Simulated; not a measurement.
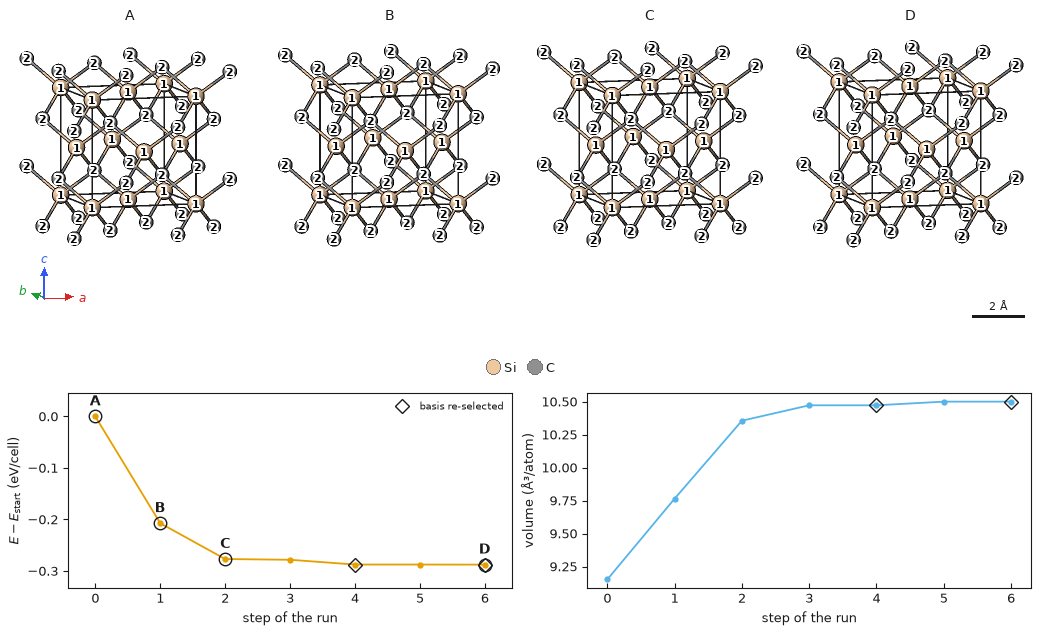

Frames of a relaxation of crystalline SiC (built on the zincblende type), marked on the history of the run. Style: ball-and-stick. Shown: the conventional cell (4 times the calculation's cell), slightly off an axis. Lengths and directions refer to the drawn axes.

Method: DFT, PBE, plane waves, PAW.

Input
```yaml
crystal:
  lattice:
    - [0.0, 2.0917400253, 2.0917400253]
    - [2.0917400253, 0.0, 2.0917400253]
    - [2.0917400253, 2.0917400253, 0.0]
  atoms:
    - { symbol: Si, position: [0.0, 0.0, 0.0] }
    - { symbol: C, position: [0.25, 0.25, 0.25] }
kpoints:
  mp_grid: { grid: [10, 10, 10] }
hamiltonian:
  xc: pbe
scf:
  occupations: { method: fermi_dirac, width: 0.02 }
relax:
  f_tol: 0.005
  cell: {}
output:
  write_density: true
  write_potential: true
  elf: true
  volumetric_format: npy
```

Launched with:
```bash
dft run input.yaml --threads 4 --pin off --max-ram 7372MiB --backend cpu --events-out ev --progress --plain --runs-dir out
```

Q: Describe the path.

A: The atoms keep their places relative to the cell (all moves are under 0.005 Å). The volume changes by +14.7 %, with a = b = c 4.183 → 4.380 Å (+4.7 %). Near-neighbour distances that change, for instance: Si1–C2 1.811 → 1.896 Å. The space group stays F-43m (No. 216). The energy falls by 0.288 eV per cell of the calculation in 4 accepted moves (6 points after the start). All forces vanish by symmetry, so only the cell relaxes. The pressure goes from 38.17 to 0.03 GPa. The SCF was repeated twice at an unchanged geometry on a basis and grid sized afresh for the cell, which shifted the energy by 9.3 meV per cell of the calculation at most. Energy changes below include the shifts from bases selected anew. From step 0 to 1: volume +6.7 %, energy −0.207 eV per cell of the calculation. From step 1 to 2: volume +6.1 %, energy −69.6 meV per cell of the calculation. From step 2 to 6: volume +1.4 %, energy −10.8 meV per cell of the calculation.

```tsv
step	E − E(0), meV/atom	pressure, GPa	volume, Å³/atom	note
0	0.00	38.17	9.152	
1	-103.61	17.57	9.765	
2	-138.40	2.50	10.356	
3	-139.10	-0.03	10.473	
4	-143.75	0.59	10.473	same geometry, new basis
5	-143.76	0.03	10.500	
6	-143.81	0.03	10.500	same geometry, new basis
```

Cost: the PBE relaxation behind this (2 atoms in its input) took 4.5 s (wall time) on 4 threads of Arm Neoverse N1, with a peak memory of 0.28 GiB. The host was shared with other jobs. The program was a development build.
